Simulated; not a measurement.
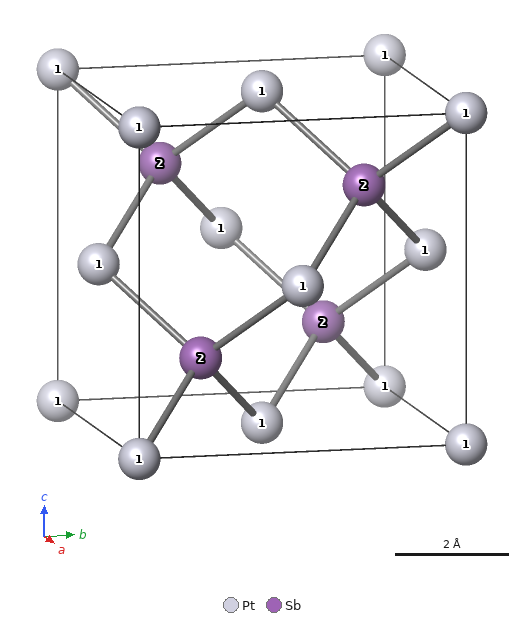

Figure 1. The structure (ball-and-stick view of the cell 4 times as large as that of the calculation, set on its symmetry axes, seen slightly off an axis; atoms are numbered from 1 in the order of the input). An atom can appear more than once, as a periodic image. Near neighbours in the periodic cell (some may lie outside the picture): Pt has 4 Sb at 2.60 Å; Sb has 4 Pt at 2.60 Å.

## Density-of-states calculation of SbPt

SbPt (2 atoms in the cell), computed with DFT PBE, spin-orbit coupling, plane waves, PAW.

The structure was built on a prototype by a generator; it need not be a known phase. Figures and captions count atoms from 1; the log counts them from 0 in places.

## Log
```
Engine: dft, aarch64-unknown-linux-gnu
Pseudopotentials: kind: paw_fr
Pseudopotential: Pt, paw_fr, valence charge 18, recommended cutoff 420 eV (normal), Pt.paw#standard-fr
Pseudopotential: Sb, paw_fr, valence charge 15, recommended cutoff 420 eV (normal), Sb.paw#standard-fr
Functional definition: PBE
  parameter kappa = 0.804
  parameter beta = 0.06672455060314922
  exchange = pbe_x(kappa = kappa, mu = beta*pi^2/3)
  correlation = pbe_c(beta = beta)
non-collinear run that drives no moment, with spin-orbit: no starting moment large enough to seed its density (crystal.atoms[].spin), no starting occupations that ask for one, no magnetisation constraint and no magnetic field, so the semilocal B_xc is pinned to zero
Crystal: 2 atoms, lattice volume = 54.287 Å³
Basis set: ecut = 420 eV, 1067 PW (Γ), exchange–correlation on 60×60×60 points (8 copies of the dense FFT grid, shifted against one another)
Bands: 42, of which v1, the nominal top of the filled ones, is band 33 counted from 1 (32 counted from 0)
Symmetry: 24 space group operations + 24 with time reversal
Magnetic group: BNS 216.75 (UNI 1577), of the structure as read, at distance tolerance 3.8e-5 Å
k-points: 72 of 1728 (time reversal used)
Projection manifold: j_resolved (fully-relativistic pseudo-atomic orbitals)
Non-local potential: Pt, projectors of the file, l = 0: 3, l = 1: 4, l = 2: 4, l = 3: 2
Non-local potential: Sb, projectors of the file, l = 0: 2, l = 1: 4, l = 2: 4, l = 3: 4
PAW form: soft (Blöchl's): semilocal exchange-correlation on the pseudo side does not see the compensation charge
PAW one-centre angular grid: Pt, 590 points (default); XC on 64 Gauss nodes
PAW one-centre angular grid: Sb, 590 points (default); XC on 96 Gauss nodes
Initial density: superposition of atomic densities (chi_scale 0.1, normalization cell, long waves kept (reshape's long-wave potential 0.00 eV rms))
Initial wavefunctions: pseudopotential atomic-orbital guess
Functional: x = pbe(κ = 0.804, μ = 0.2195149727645171), c = pbe(β = 0.06672455060314922)
SCF iter   1: F=—  HF=-19045.287402 eV  |F-HF|=—  |Δ(HF+E_count)|=         —  Δρ=6.54e-2  dr2=2.93e0  dr2_m=0.00e0 (ungated)  ethr=3.10e-3  |M|=0.00e0 ∫|m|=0.00e0 μB  |m|>n=0.0e0 m-floor=0.0e0 τ_xc=0.0e0  β_m=0.30  ⟨swp⟩=8.8  Hψ=15684  notcnv=0  defer=23
preconditioner: auto → Kerker (q_TF=auto, 2.511 Å⁻¹)  [metal: Δε(μ)=0.017 eV  Ē_g=8.508 eV  σ=0.050 eV  W_gap=0.19  n_scr=14 (ndim 8)  ℏωp=19.5 eV  f_vac=0.032  D(μ)=1.38/eV (n_scr^D=14)]
spin=Noncollinear: Kerker preconditioning applied to the charge; magnetization (m_x, m_y, m_z) channels mix plain (no charge-response kernel on spin).
SCF iter   2: F=—  HF=-19044.816255 eV  |F-HF|=—  |Δ(HF+E_count)|=   4.71e-1  Δρ=3.36e-2  dr2=6.24e-1  dr2_m=0.00e0 (ungated)  ethr=3.10e-3  |M|=0.00e0 ∫|m|=0.00e0 μB  |m|>n=0.0e0 m-floor=0.0e0 τ_xc=0.0e0  β_m=0.43  ⟨swp⟩=2.1  Hψ=4482  notcnv=0  defer=274
SCF iter   3: F=—  HF=-19044.710401 eV  |F-HF|=—  |Δ(HF+E_count)|=   1.06e-1  Δρ=1.05e-2  dr2=3.49e-2  dr2_m=0.00e0 (ungated)  ethr=1.89e-3  |M|=0.00e0 ∫|m|=0.00e0 μB  |m|>n=0.0e0 m-floor=0.0e0 τ_xc=0.0e0  β_m=0.71  ⟨swp⟩=2.0  Hψ=3998  notcnv=0  defer=274
SCF iter   4: F=—  HF=-19044.715118 eV  |F-HF|=—  |Δ(HF+E_count)|=   4.72e-3  Δρ=2.37e-3  dr2=3.06e-3  dr2_m=0.00e0 (ungated)  ethr=1.06e-4  |M|=0.00e0 ∫|m|=0.00e0 μB  |m|>n=0.0e0 m-floor=0.0e0 τ_xc=0.0e0  β_m=0.78  ⟨swp⟩=2.2  Hψ=4223  notcnv=0  defer=276
SCF iter   5: F=—  HF=-19044.715022 eV  |F-HF|=—  |Δ(HF+E_count)|=   9.64e-5  Δρ=9.01e-4  dr2=6.66e-4  dr2_m=0.00e0 (ungated)  ethr=9.28e-6  |M|=0.00e0 ∫|m|=0.00e0 μB  |m|>n=0.0e0 m-floor=0.0e0 τ_xc=0.0e0  β_m=0.89  ⟨swp⟩=1.7  Hψ=4391  notcnv=0  defer=276
SCF iter   6: F=—  HF=-19044.715191 eV  |F-HF|=—  |Δ(HF+E_count)|=   1.69e-4  Δρ=2.99e-4  dr2=8.53e-5  dr2_m=0.00e0 (ungated)  ethr=2.02e-6  |M|=0.00e0 ∫|m|=0.00e0 μB  |m|>n=0.0e0 m-floor=0.0e0 τ_xc=0.0e0  β_m=0.94  ⟨swp⟩=2.3  Hψ=4125  notcnv=0  defer=276
SCF iter   7: F=—  HF=-19044.715252 eV  |F-HF|=—  |Δ(HF+E_count)|=   6.10e-5  Δρ=1.23e-4  dr2=1.30e-5  dr2_m=0.00e0 (ungated)  ethr=2.59e-7  |M|=0.00e0 ∫|m|=0.00e0 μB  |m|>n=0.0e0 m-floor=0.0e0 τ_xc=0.0e0  β_m=0.97  ⟨swp⟩=2.1  Hψ=3984  notcnv=0  defer=276
SCF iter   8: F=—  HF=-19044.715264 eV  |F-HF|=—  |Δ(HF+E_count)|=   1.23e-5  Δρ=2.47e-5  dr2=3.66e-7  dr2_m=0.00e0 (ungated)  ethr=3.95e-8  |M|=0.00e0 ∫|m|=0.00e0 μB  |m|>n=0.0e0 m-floor=0.0e0 τ_xc=0.0e0  β_m=0.99  ⟨swp⟩=2.0  Hψ=4493  notcnv=0  defer=276
SCF iter   9: F=-19044.715265 eV  HF=-19044.715265 eV  |F-HF|=4.67e-8  |Δ(HF+E_count)|=   4.60e-7  Δρ=8.18e-6  dr2=6.19e-8  dr2_m=0.00e0 (ungated)  ethr=3.03e-10  |M|=0.00e0 ∫|m|=0.00e0 μB  |m|>n=0.0e0 m-floor=0.0e0 τ_xc=0.0e0  ⟨swp⟩=16.2  Hψ=22551  notcnv=0
SCF 1 converged in 9 iterations: F = -19044.715265 eV  dr2 = 6.19e-8
  greatest PAW one-centre occupation: 1.000 electrons in one spin orbital (limit 2), on the Pt atom at site 0 (counted from 0), in its partial waves of l = 0
```

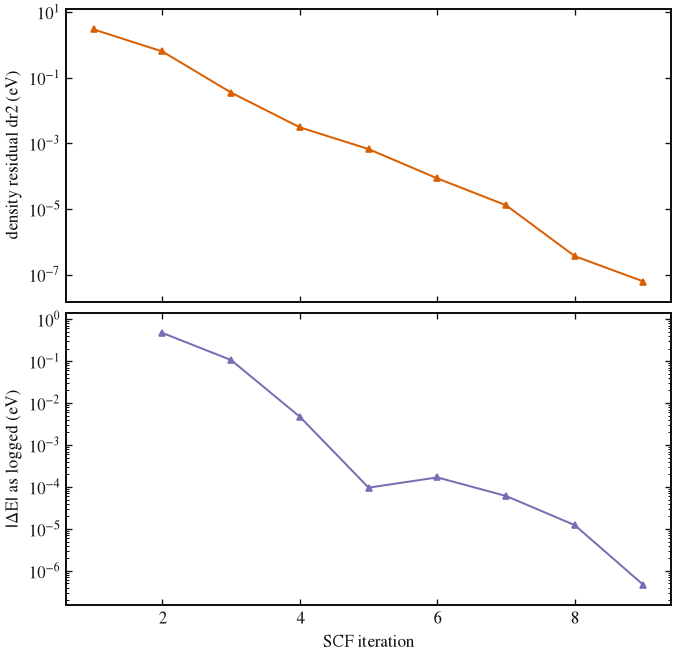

Figure 2. Convergence of the self-consistent field: density residual dr2 and size of the energy change against the SCF iteration. The residual falls at every step.

```
SCF converged after 9 iterations
Magnetization: |M| = 0.0000 μB,  M = (+0.0000, +0.0000, +0.0000) μB
Absolute magnetization: 0.0000 μB (∫|m|)
  site 0: m = (+0.0000, +0.0000, +0.0000) μB, |m| = 0.0000 μB  (R = 1.07 Å)
  site 1: m = (+0.0000, +0.0000, +0.0000) μB, |m| = 0.0000 μB  (R = 1.07 Å)
Free energy (F): -19044.715265 eV
Harris-Foulkes:  -19044.715265 eV  (|F-HF|=4.67e-8)
Internal energy: -19044.713667 eV  (E = F + TS)
E sigma→0 (E₀):  -19044.714466 eV
Entropy (-TS):   -0.001598 eV (-0.799 meV/atom)
Fermi energy:    10.957769 eV
--- Per-component energies (eV) ---
  E_band       = -507.757824
  E_kinetic    = 845.453654
  E_local      = -4171.967416  (includes V_loc(G=0)·N_el)
  E_nonlocal   = 552.712854
  E_hartree    = 1723.876123
  E_xc         = -399.874566
  E_vxc        = -398.508582  (∫ρ·V_xc dr)
  E_paw        = -14061.094939  (= ΣΔE_a)
  E_vpaw       = -783.211193  (= ΣTr[D̂ρ^β])
  E_aug_tail   = 0.000156  (compensation charges beyond the density's cutoff)
  E_ewald      = -3533.819533
  E_smearing   = -0.001598  (= −TS)
  E_closure    = 0.000000  (closes the sum)
  Σ components = -19044.715265   (vs F -19044.715265, Δ=0.00e0)
--- Forces (eV/Å), atoms counted from 1 ---
  atom   1  Pt    -0.00000000    -0.00000000    -0.00000000
  atom   2  Sb    -0.00000000    -0.00000000     0.00000000
  max |Σ_I F_I| component: 4.07e-16 eV/Å
--- Stress (GPa, compression-positive) ---
       -0.116970       0.000000       0.000000
        0.000000      -0.116970      -0.000000
        0.000000      -0.000000      -0.116970
  P = ⅓ Tr σ = -0.1170 GPa (-1.170 kbar)
--- Band table (eV; the first three rows and the last of 72) ---
  k-point 0: bands = ["-87.2099", "-87.2099", "-52.5722", "-52.5722", "-37.6320", "-37.6320", "-37.6320", "-37.6320", "-18.7986", "-18.7986", "-18.7986", "-18.7986", "-17.5759", "-17.5759", "-17.5553", "-17.5553", "-17.5553", "-17.5553", "-0.0936", "-0.0936", "6.2168", "6.2168", "6.2168", "6.2168", "6.6491", "6.6491", "8.1689", "8.1689", "8.1689", "8.1689", "14.1787", "14.1787", "14.5025", "14.5025", "15.0741", "15.0741", "15.0741", "15.0741", "16.1903", "16.1903", "17.3999", "17.3999"]
  k-point 1: bands = ["-87.2099", "-87.2099", "-52.5722", "-52.5722", "-37.6321", "-37.6321", "-37.6320", "-37.6320", "-18.7992", "-18.7988", "-18.7988", "-18.7980", "-17.5758", "-17.5758", "-17.5559", "-17.5555", "-17.5555", "-17.5545", "-0.0286", "-0.0286", "6.1989", "6.2072", "6.2072", "6.2637", "6.6515", "6.6515", "8.1175", "8.1413", "8.1413", "8.2316", "13.4940", "13.4940", "14.4073", "14.4073", "14.8094", "14.9268", "14.9760", "14.9760", "16.6045", "16.6045", "17.3785", "17.3785"]
  k-point 2: bands = ["-87.2099", "-87.2099", "-52.5723", "-52.5723", "-37.6324", "-37.6324", "-37.6321", "-37.6321", "-18.7996", "-18.7994", "-18.7994", "-18.7975", "-17.5754", "-17.5754", "-17.5562", "-17.5560", "-17.5560", "-17.5537", "0.1574", "0.1574", "6.1651", "6.1651", "6.2095", "6.3259", "6.6848", "6.6848", "8.0673", "8.0673", "8.0950", "8.3016", "12.1996", "12.1996", "13.9583", "13.9583", "14.3156", "14.4975", "14.9526", "14.9526", "17.2429", "17.2429", "17.7160", "17.7160"]
  k-point 71: bands = ["-87.2098", "-87.2098", "-52.5725", "-52.5724", "-37.6339", "-37.6334", "-37.6330", "-37.6330", "-18.8027", "-18.8018", "-18.8004", "-18.7973", "-17.5740", "-17.5726", "-17.5584", "-17.5561", "-17.5558", "-17.5545", "1.5256", "1.6043", "6.1804", "6.2208", "6.3972", "6.5482", "6.9068", "7.0867", "7.9657", "7.9910", "8.3790", "8.5315", "9.0257", "9.3235", "9.3982", "9.4383", "10.6490", "10.9383", "17.6746", "17.9265", "17.9546", "17.9905", "18.4519", "18.8600"]
--- Löwdin populations: 2 sites ---
  site symbol       q [e]
     0     Pt     17.8820
     1     Sb     14.9203
  spilling = 0.005989 (of n_electrons = 33.000000)
```

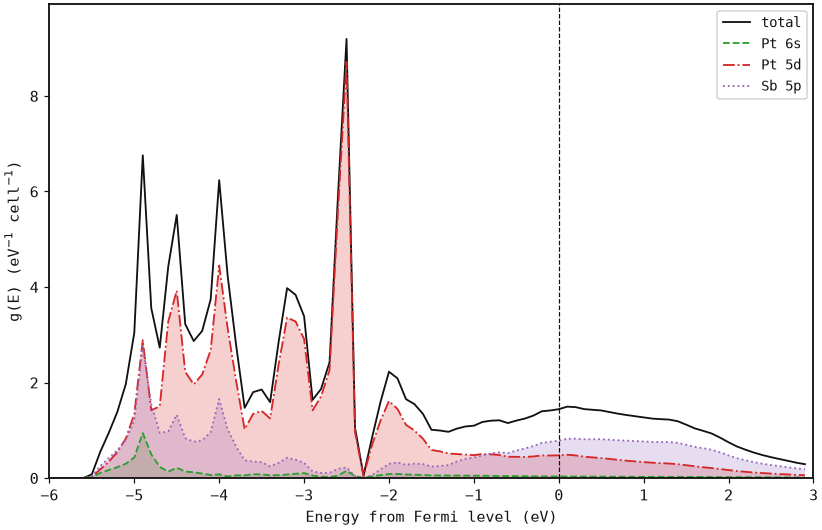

Figure 3. Density of states (projected on Löwdin-orthogonalised atomic shells), with energies from the Fermi level. There are states at the Fermi level: a metal at this level of theory.

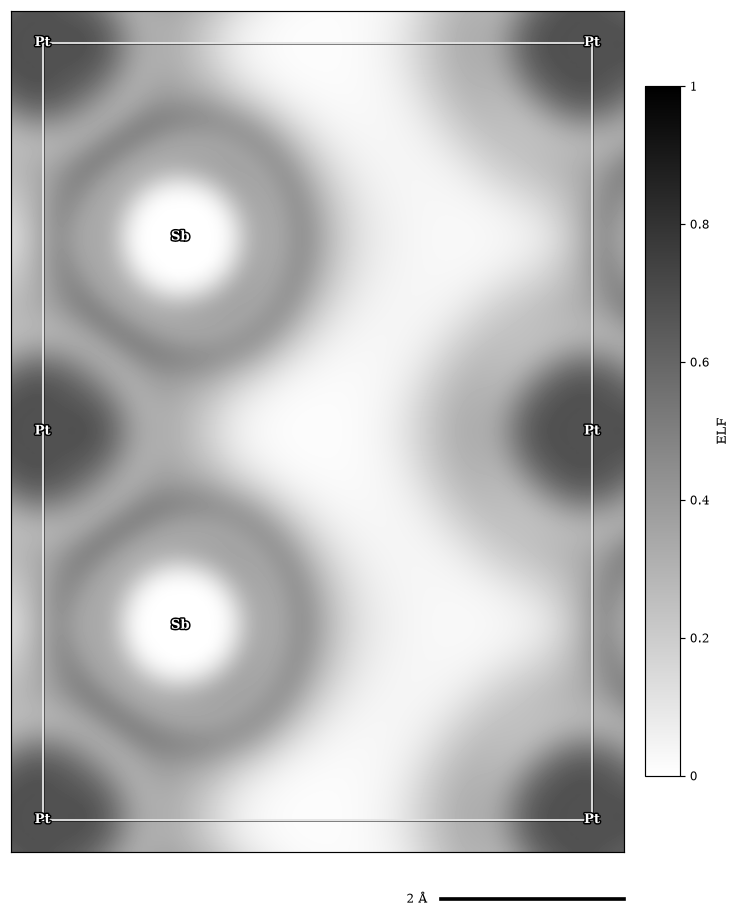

Figure 4. ELF on the (011) plane of the conventional cell. Atoms in the plane: Pt and Sb. Sb–Pt (2.60 Å): the ELF is about 0.45 at the midpoint, which marks nearly free electrons, as in a simple metal. The strong features right at Pt lie inside the PAW spheres (semicore, d or f shells) and say nothing about bonding. The plotted fields are those of the smooth pseudo-waves, so they aren't physical inside the PAW spheres.

The run was set up as follows.

## Input
```yaml
crystal:
  lattice:
    - [0.0, 3.0053100785, 3.0053100785]
    - [3.0053100785, 0.0, 3.0053100785]
    - [3.0053100785, 3.0053100785, 0.0]
  atoms:
    - { symbol: Pt, position: [0.0, 0.0, 0.0] }
    - { symbol: Sb, position: [0.25, 0.25, 0.25] }
basis:
  ecutwfc: 420
  ecutrho_ratio: 4
kpoints:
  mp_grid: { grid: [12, 12, 12] }
hamiltonian:
  xc: pbe
scf:
  occupations: { method: gaussian, width: 0.05 }
output:
  forces: true
  stress: true
  eigenvalues: true
  populations: true
  dos: { projected: true, de: 0.02 }
  write_density: true
  write_potential: true
  elf: true
  volumetric_format: npy
magnetization:
  noncollinear: true
  spin_orbit: true
```

Run as:
```bash
dft run input.yaml --threads 2 --pin off --max-ram 2662MiB --backend cpu --events-out ev --progress --plain --runs-dir out
```

## Summary

- outcome: converged
- space group (tolerance 0.01 Å): F-43m (216)
- electrons treated: 33
- free energy: −19044.7153 eV
- Fermi energy: 10.958 eV
- gap on the k-point mesh: none (metallic)
- net moment of the cell: 0.00 μB
- integrated absolute moment: 0.00 μB
- pressure: −0.12 GPa
- largest force (length of the vector): under 0.001 eV/Å
- hardware: 2 threads of Arm Neoverse V1, 24 GiB of memory available, shared host
- wall time: 33 s (CPU time 64 s)
- peak memory: 0.64 GiB
